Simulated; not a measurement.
System: HfTiO4.

Input file:

```
crystal:
  lattice:
    - [-1.9570953, 1.9570953, 5.0908468]
    - [1.9570953, -1.9570953, 5.0908468]
    - [1.9570953, 1.9570953, -5.0908468]
  atoms:
    - { symbol: Hf, position: [0.0, 0.0, 0.0] }
    - { symbol: Ti, position: [0.75, 0.25, 0.5] }
    - { symbol: O, position: [0.21257, 0.21257, 0.0] }
    - { symbol: O, position: [0.945037, 0.445037, 0.5] }
    - { symbol: O, position: [0.554963, 0.054963, 0.5] }
    - { symbol: O, position: [0.78743, 0.78743, 0.0] }
basis:
  ecutwfc: 420
kpoints:
  mp_grid: { grid: [6, 6, 6] }
  band_path:
    path:
      - [[0.0, 0.0, 0.0], [0.0, 0.0, 0.5], [0.25, 0.25, 0.25], [0.0, 0.5, 0.0], [0.0, 0.0, 0.0], [0.5, 0.5, -0.5], [0.2869474, 0.7130526, -0.2869474]]
      - [[-0.2869474, 0.2869474, 0.2869474], [0.0, 0.0, 0.0]]
      - [[0.0, 0.0, 0.5], [-0.0738948, 0.0738948, 0.5]]
      - [[0.5, 0.5, -0.0738948], [0.5, 0.5, -0.5]]
    npoints: 4
hamiltonian:
  xc: hse06
scf:
  occupations: { method: gaussian, width: 0.02 }
output:
  forces: true
  stress: true
  eigenvalues: true
  populations: true
  dos: { projected: true, de: 0.02 }
  bader: false
  write_density: true
  write_potential: true
  elf: true
  volumetric_format: npy
```

Command:

```sh
dft run input.yaml --threads 4 --pin off --max-ram 8192MiB --backend cpu --events-out ev --progress --plain --runs-dir out
```

Below, planes, directions and counts refer to the conventional cell (a = 3.91 Å, b = 3.91 Å, c = 10.18 Å, α = 90.00°, β = 90.00°, γ = 90.00°).

Space group I-4m2; a structure generated by program, which may or may not match a known phase; computed pressure about −6 GPa in this cell; computed without spin polarisation.

Level of theory: DFT HSE06, scalar-relativistic, plane waves, PAW.

> What will maps of the valence pseudo-density and electron localisation function show?

Ti–O (1.99 Å): ρ at the midpoint is about 0.66 e/Å³; the ELF peaks at about 0.85 in the valence shell of O, 0.6 Å from its nucleus, and is about 0.20 at the midpoint; no localised pair shows between them.
Hf–O (2.04 Å): the density is about 0.86 e/Å³ at the midpoint; the ELF peaks at about 0.85 in the valence shell of O, 0.6 Å from its nucleus, and drops to about 0.20 between the two atoms: no shared electron pair shows on this line.
Hf–O (2.16 Å): ρ is about 0.62 e/Å³ halfway; the ELF peaks at about 0.85 in the valence shell of O, 0.6 Å from its nucleus, and drops to about 0.15 between the two atoms: no localised pair shows between them.

> Does the calculation give a band gap?

It is gapped, with a Kohn–Sham gap of 3.7 eV on the k-point mesh, an upper bound to the gap of this method.

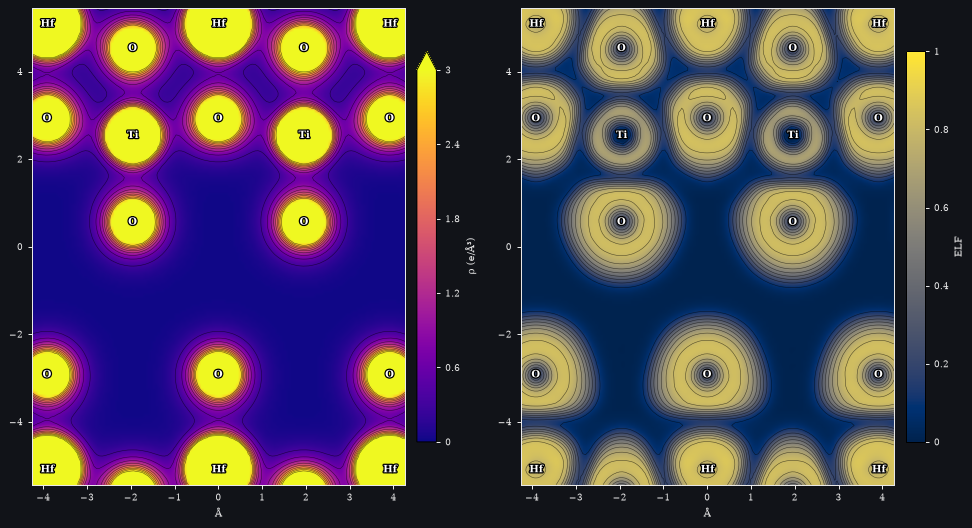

Computed valence pseudo-density and electron localisation function on the (010) plane of the conventional cell, in this order. 

In a PAW calculation such maps are meaningful between the atoms, not at the nuclei.

The HSE06 single point behind this (6 atoms in its input) took 5.6 min of wall time on 4 threads of Intel Xeon 6975P-C (Granite Rapids), with a peak memory of 4 GiB. The host was shared with other jobs. The program was a development build.
